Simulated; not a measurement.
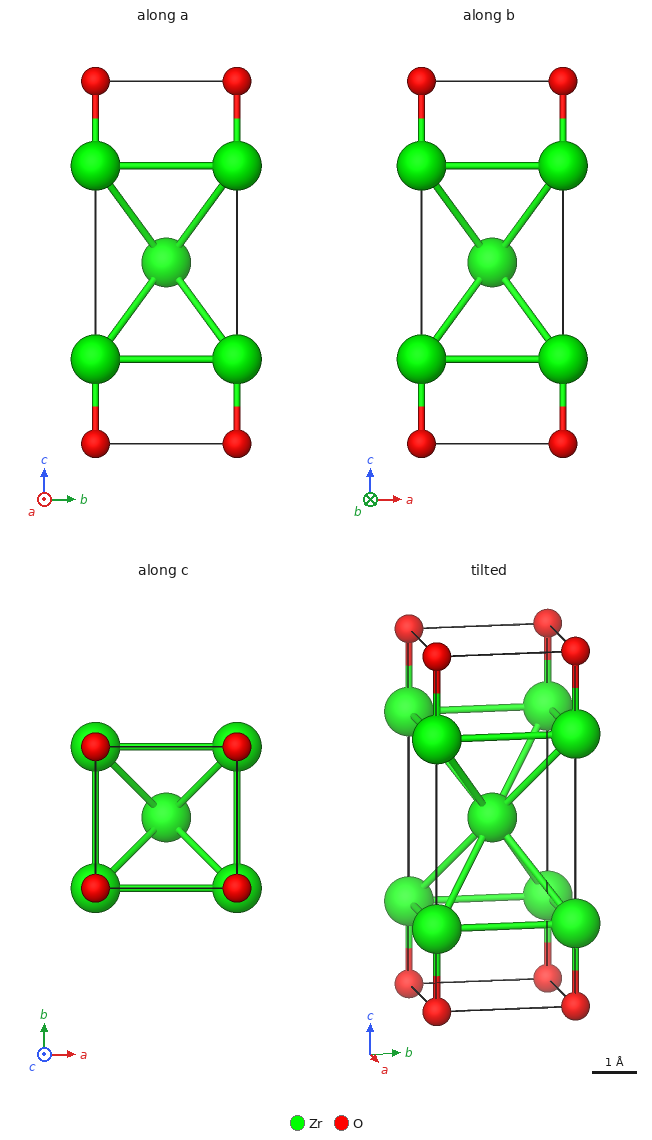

This ball-and-stick model is shown along the a axis, along the b axis, along the c axis and slightly off an axis. The parallelepiped is the conventional unit cell.

Lattice parameters: a = 3.2648 Å, b = 3.2648 Å, c = 8.3666 Å, α = 90.000°, β = 90.000°, γ = 90.000°.

Question: From the views, write a CIF with its space group and independent sites, with free fractional coordinates to two decimals.

Answer:
```cif
data_structure
_symmetry_space_group_name_H-M 'P 4/m m m'
_symmetry_Int_Tables_number 123
_cell_length_a 3.2648
_cell_length_b 3.2648
_cell_length_c 8.3666
_cell_angle_alpha 90.000
_cell_angle_beta 90.000
_cell_angle_gamma 90.000
_cell_volume 89.18
loop_
_atom_site_label
_atom_site_type_symbol
_atom_site_symmetry_multiplicity
_atom_site_Wyckoff_symbol
_atom_site_fract_x
_atom_site_fract_y
_atom_site_fract_z
_atom_site_occupancy
Zr1 Zr 1 d 0.50 0.50 0.50 1
Zr2 Zr 2 g 0.00 0.00 0.77 1
O1 O 1 a 0.00 0.00 0.00 1
```

Origin of the cell: a random cell made by a generator, so it need not be a real form of the compound. Earlier steps of the study may have refined or changed the cell and positions. It went into a calculation with the program.

The PBE single point behind this (4 atoms in its input) took 10 s on one thread of Arm Neoverse V2, with a peak memory of 0.38 GiB. The command was `dft run input.yaml --threads 1 --pin off --max-ram 2560MiB --backend cpu --events-out ev --progress --plain --runs-dir out`. The host was shared with other jobs. The program was a development build.
